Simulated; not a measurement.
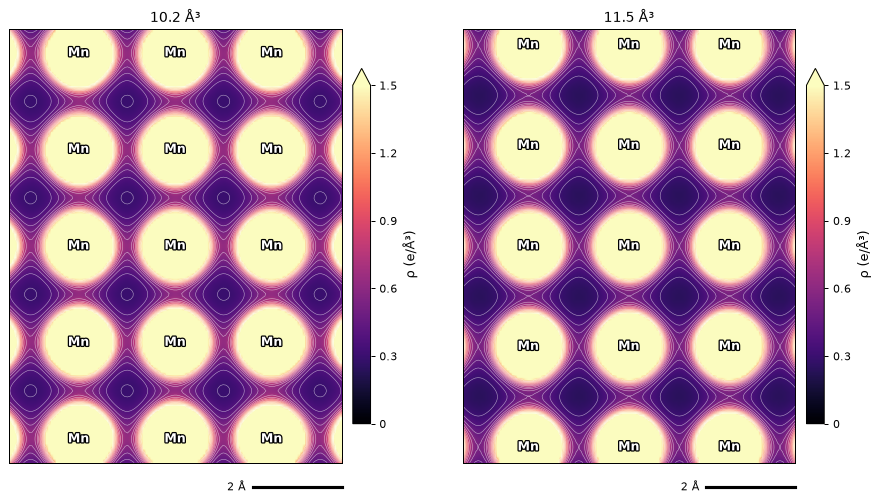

Mn. The valence pseudo-density of cells scaled evenly to different volumes (given per atom above each panel), on the (001) plane of each (indices in the axes of the cell below), at one length scale and on one colour scale.

A generated structure, not necessarily the stable one; computed without spin polarisation.

Level of theory: DFT, LDA (PW92), plane waves (420 eV) with PAW, scalar-relativistic.

In a PAW calculation such maps are meaningful between the atoms, not at the nuclei.

The largest cell:

```
CELL_PARAMETERS angstrom
2.25913 0.00000 0.00000
0.00000 2.25913 0.00000
0.00000 0.00000 2.25913
ATOMIC_POSITIONS crystal
Mn 0.00000 0.00000 0.00000
```

| volume (Å³/atom) | Mn–Mn contact in the plane (Å) | ρ at its midpoint (e/Å³) | pressure (GPa) | 
| --- | --- | --- | --- |
| 10.20 | 2.169 | 0.621 | 25.0 | 
| 11.09 | 2.230 | ? | ? | 
| 11.53 | 2.259 | 0.524 | −9.1 | 

What values belong in the row with question marks?

Over the known rows ln ρ falls by 1.89 per Å of Mn–Mn distance (the line through the two), which gives 0.553 e/Å³ at 2.230 Å; the calculation gives 0.553 e/Å³. For the pressure, a straight line in volume between the neighbouring rows gives 2.2 GPa; the calculation gives 0.0, lower because pressure rises ever faster on compression.

Time and hardware: 3 timed runs behind this took 0.95 to 0.98 s of wall time each, on 2 threads of Arm Neoverse V2. Launch command: `dft run input.yaml --threads 2 --pin off --max-ram 5120MiB --backend cpu --events-out ev --progress --plain --runs-dir out`. The hosts were shared with other jobs. The program was a development build.
